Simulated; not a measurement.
## Electronic structure of Rb2H6Pt in real space

The calculation's input:

```
crystal:
  lattice:
    - [0.0, 4.303757001, 4.303757001]
    - [4.303757001, 0.0, 4.303757001]
    - [4.303757001, 4.303757001, 0.0]
  atoms:
    - { symbol: Rb, position: [0.25, 0.25, 0.25] }
    - { symbol: Rb, position: [0.75, 0.75, 0.75] }
    - { symbol: H, position: [0.1921592743, 0.1921592743, 0.8078407257] }
    - { symbol: H, position: [0.8078407257, 0.8078407257, 0.1921592743] }
    - { symbol: H, position: [0.1921592743, 0.8078407257, 0.1921592743] }
    - { symbol: H, position: [0.1921592743, 0.8078407257, 0.8078407257] }
    - { symbol: H, position: [0.8078407257, 0.1921592743, 0.8078407257] }
    - { symbol: H, position: [0.8078407257, 0.1921592743, 0.1921592743] }
    - { symbol: Pt, position: [0.0, 0.0, 0.0] }
basis:
  ecutwfc: 420
kpoints:
  mp_grid: { grid: [6, 6, 6] }
hamiltonian:
  xc: pbe
scf:
  occupations: { method: gaussian, width: 0.02 }
output:
  forces: true
  stress: true
  eigenvalues: true
  write_density: true
  write_potential: true
  elf: true
  volumetric_format: npy
relax:
  adjacent_minimum: "off"
  f_tol: 0.01
  max_steps: 80
  cell: { stress_tol: 0.05 }
```

Run with:

```sh
dft run input.yaml --threads 1 --pin off --max-ram 2560MiB --backend cpu --events-out ev --progress --plain --runs-dir out
```

Below, planes, directions and counts refer to the conventional cell (a = 8.61 Å, b = 8.61 Å, c = 8.61 Å, α = 90.00°, β = 90.00°, γ = 90.00°).

The fields are those of the relaxed geometry.

Space group Fm-3m; started from the K2TeCl6_139 prototype, which need not be the ambient phase.

All numbers below come from an electronic-structure code, DFT PBE, scalar-relativistic, plane waves, PAW.

In a PAW calculation such maps are meaningful between the atoms, not at the nuclei.

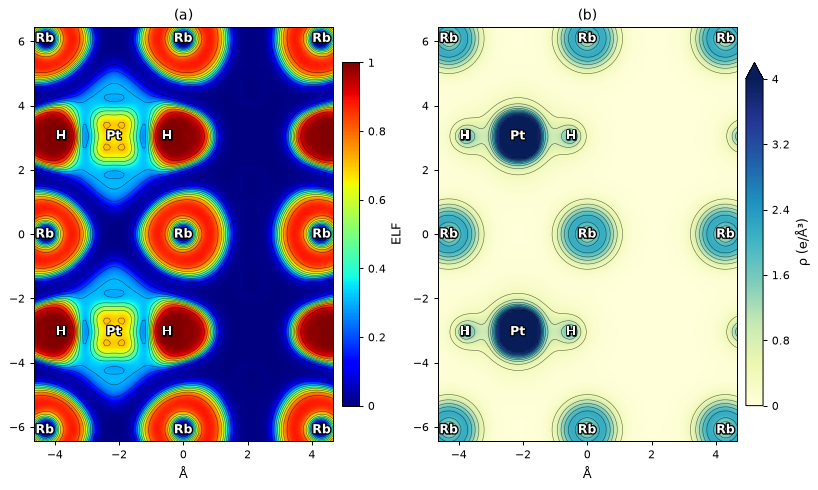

Figure 1. (a) electron localisation function; (b) valence charge density (pseudo) on the (011) plane of the conventional cell.

Q: Describe what can be read from this map.

A: Atoms in the plane: Rb, H and Pt.
Pt–H (1.65 Å): ρ is about 1.7 e/Å³ halfway; the ELF climbs to about 1 towards the hydrogen.
Rb–H (3.09 Å): ρ at the midpoint is about 0.06 e/Å³; the ELF climbs to about 1 towards the hydrogen.
The density dies away to nearly zero in the voids.
The features right at Rb and Pt lie inside the PAW spheres, where the map follows smoothed inner orbitals and isn't to be read closely.

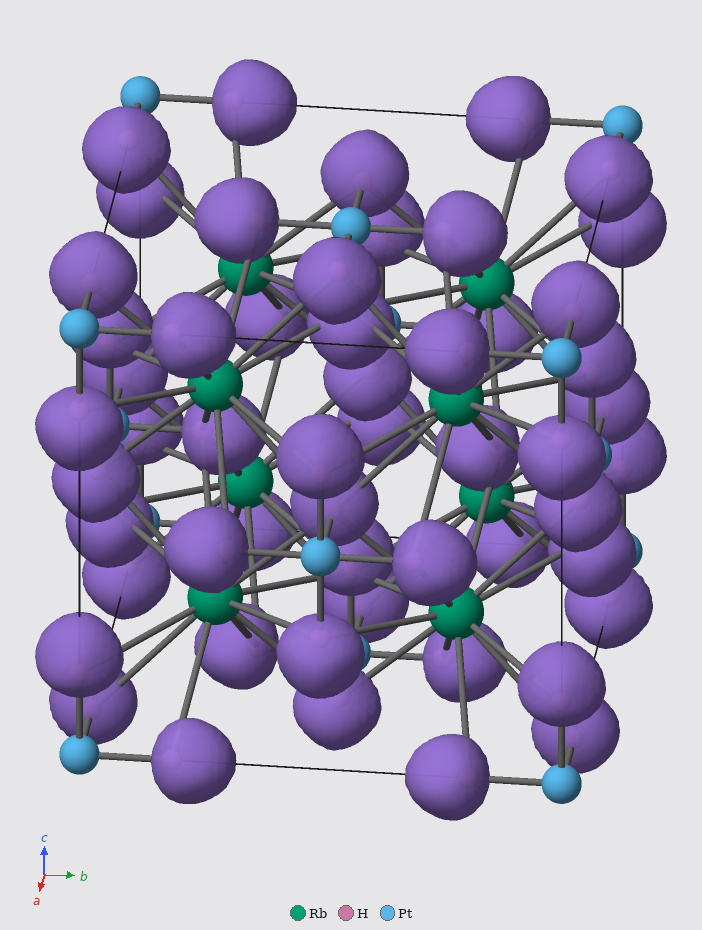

Figure 2. Isosurface of the electron localisation function at 0.9 (purple), seen at an oblique angle. Core shells and regions of very low density are left out. Sticks mark near contacts.

Q: Identify the bonds, lone pairs and shells in this picture.

A: The surface consists of 24 regions around hydrogen nuclei, counted in one cell of 36 atoms. Any copies at cell faces, edges or corners count once.

Q: Does the calculation make it a metal, or give it a gap?

A: It is gapped, with a Kohn–Sham gap of 4.1 eV on the k-point mesh (the band edges may lie off the mesh, which would make the gap smaller).

Cost: the PBE cell relaxation behind this (9 atoms in its input) needed 13 s of wall time on one thread of Arm Neoverse V1, with a peak memory of 0.43 GiB. The host was shared with other jobs. The program was a development build.
